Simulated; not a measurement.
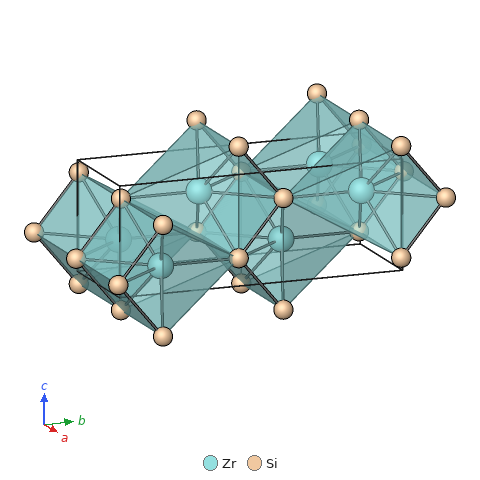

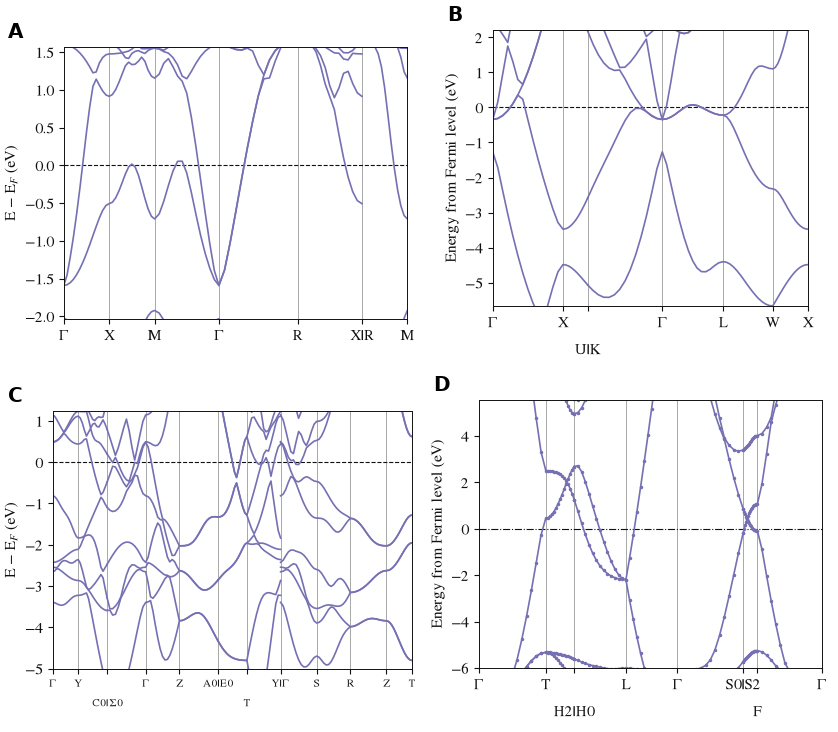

The first picture shows a structure, the second four computed band structures of different materials (energies from the Fermi level, put mid-gap where there is a gap). The structure was calculated with DFT PBEsol, scalar-relativistic, plane waves, PAW, no spin polarisation.

### Which plot belongs to the structure shown?

C. The structure is ZrSi, space group Cmcm, 4 atoms in the cell, CrB type, and the calculation gives a metal. The others: A is LaSe, space group Pm-3m, 2 atoms in the cell, CsCl type (PBEsol, metal); B is ZrH$_{2}$, space group Fm-3m, 3 atoms in the cell, fluorite type (PBEsol, metal); D is Hg, space group R-3m (No. 166), 1 atom in the cell, alpha type (LDA, metal).

Wall times: PBEsol single point (3 runs, 2 to 4 atoms), 1.8 to 17 s each; LDA single point, 5.9 s. They ran on 4 threads (processor not recorded). The times give a sense of scale, and aren't a controlled comparison. The program was a development build.
